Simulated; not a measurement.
Structure (in its standard cell), the end point of a relaxation with DFT, PAW plane waves, r2scan; the starting structure was generated, so it need not be a known form of this composition:

```
CELL_PARAMETERS angstrom
4.91196 0.00000 0.00000
0.00000 4.91196 0.00000
0.00000 0.00000 4.91196
ATOMIC_POSITIONS crystal
Zr 0.00000 0.00000 0.00000
B 0.50000 0.00000 0.00000
Zr 0.00000 0.50000 0.50000
B 0.50000 0.50000 0.50000
Zr 0.50000 0.00000 0.50000
B 0.00000 0.00000 0.50000
Zr 0.50000 0.50000 0.00000
B 0.00000 0.50000 0.00000
```

What does the kinematic electron diffraction pattern along [211] look like at 80 kV (B = 0.5 Å²)?

Answer. The spots form a rectangular net whose two shortest vectors correspond to d = 2.84 Å and 1.74 Å, 90.0° apart. They are -1 1 1 and 0 -2 2. The pattern has symmetry 2mm. The lattice centring (F) removes all reflections that break h + k = 2n, h + l = 2n.

Strongest reflections with d > 0.80 Å, one of each family (|F|² from tabulated Gaussian fits of the electron scattering factors, times a small damping for the curvature of the Ewald sphere):

```
    hkl  d (Å)  I (strongest = 100)
 0 2 -2  1.737                  100
1 -1 -1  2.836                   96
2 -2 -2  1.418                   59
 1 1 -3  1.481                   27
 2 0 -4  1.098                   27
 0 4 -4  0.868                   12
```

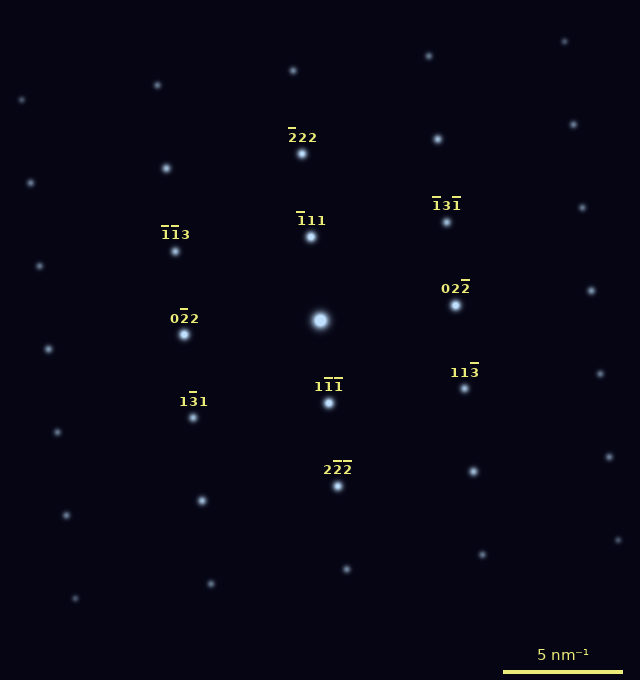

Calculated pattern, seen from the source side with [211] pointing towards the source.

Run time: the run behind this (2 atoms in its input) took 15 s of wall time on 2 threads of Arm Neoverse V1. Command: `dft run input.yaml --threads 2 --pin off --max-ram 3584MiB --backend cpu --events-out ev --progress --plain --runs-dir out`. The host was shared, so the time is rough. The program was a development build.
